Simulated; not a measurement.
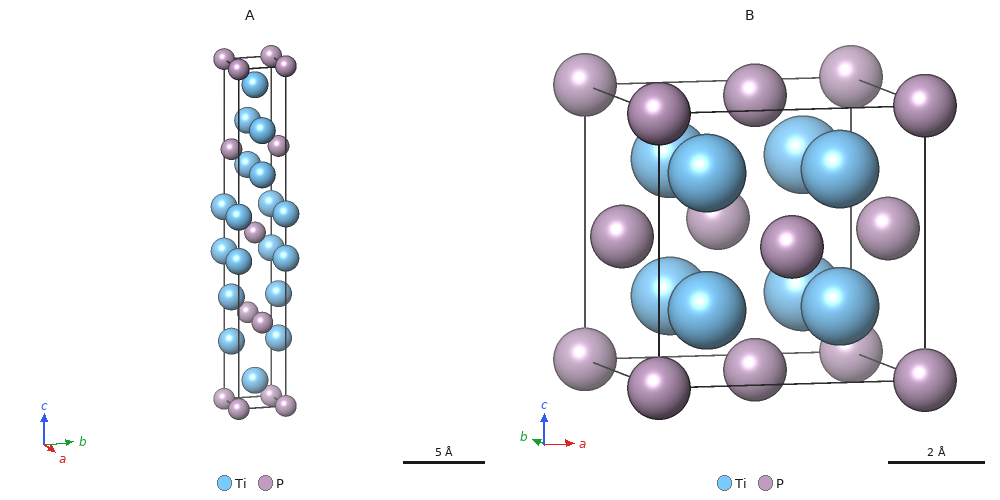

Two structures of Ti₂P, each relaxed to rest (conventional cells in solid outline, small ones repeated, not to one scale). Method: DFT PBE, scalar-relativistic, plane waves, PAW, without spin polarisation.

### What are A and B?

A: 12 atoms a cell on a body-centred tetragonal lattice, I4_1/amd. B: antifluorite, Fm-3m.

### A or B: which is lower in energy?

B is lower, by 423 meV/atom at this level of theory (energies at zero smearing). Volumes: A 16.6, B 16.3 Å³/atom.

One or both may be structure types tried for this composition rather than known phases.

Of two timed runs behind this (PBE cell relaxation; inputs of 3 to 6 atoms), the shorter needed 19 s of wall time and the longer 8.5 min, on one thread of Arm Neoverse V1. The hosts were shared, and the program was a development build.
